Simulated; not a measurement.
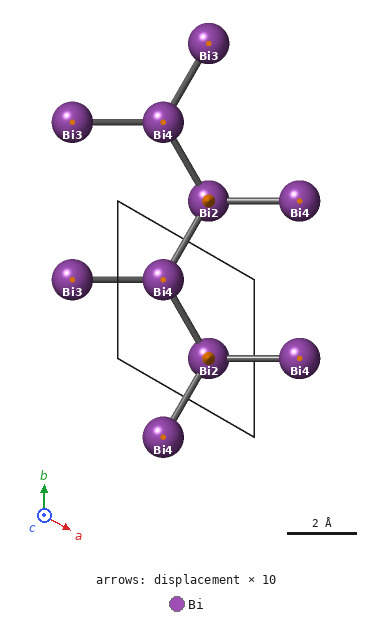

This is a relaxation of crystalline Bi (built on the lonsdaleite_194 type) (coarse preliminary run). The starting structure is drawn; orange arrows show the displacements (the part carried along by the change of the cell is left out), 10 times their true length.

Style: ball-and-stick. Shown: the cell of the calculation, repeated 1 × 2 × 1 with one cell outlined, along the c axis.

Case: lonsdaleite type (P6_3/mmc, No. 194).

Theory: DFT PBE, scalar-relativistic, plane waves, PAW.

The input:
```yaml
crystal:
  lattice:
    - [4.6066306292, 0.0, 0.0]
    - [-2.3033153146, 3.9894591508, 0.0]
    - [0.0, 0.0, 7.6009405382]
  atoms:
    - { symbol: Bi, position: [0.3333333333, 0.6666666667, 0.4375] }
    - { symbol: Bi, position: [0.6666666667, 0.3333333333, 0.9375] }
    - { symbol: Bi, position: [0.6666666667, 0.3333333333, 0.5625] }
    - { symbol: Bi, position: [0.3333333333, 0.6666666667, 0.0625] }
basis:
  ecutwfc: 420
kpoints:
  mp_grid: { grid: [6, 6, 2] }
hamiltonian:
  xc: pbe
scf:
  occupations: { method: gaussian, width: 0.1 }
  lower_state_search: "off"
output:
  forces: true
  stress: true
  eigenvalues: true
relax:
  adjacent_minimum: "off"
  f_tol: 0.04
  max_steps: 70
  cell: { stress_tol: 0.4 }
```

### What happened in the run?

The largest moves relative to the cell, 0.12 Å, are those of Bi1, Bi2, Bi3 and Bi4. Bi4 goes along −c. The drawn cell changes as follows: a = b 4.607 → 5.331 Å (+15.7 %), c 7.601 → 7.616 Å (+0.2 %); the volume changes by +34.2 %. Near-neighbour distances that change, for instance: Bi1–Bi3 2.824 → 3.161 Å, Bi1–Bi4 2.850 → 3.090 Å. Bond angles that change, for instance: Bi3–Bi1–Bi4 109.7° → 103.1°, Bi3–Bi1–Bi3 109.3° → 115.0°. The space group stays P6_3/mmc (No. 194). The energy falls by 615 meV per atom in 7 accepted moves (9 points after the start). Largest force component: 0.23 eV/Å at the start, 0.01 eV/Å at the end. The pressure goes from 19.29 to 0.24 GPa. The SCF was repeated twice at an unchanged geometry on a basis and grid sized afresh for the cell, which shifted the energy by 7.5 meV per atom at most. The run took of the order of 60 core-seconds on a shared host.

Limits of the set-up: the k-point mesh may be coarse for a cell with partly filled bands.
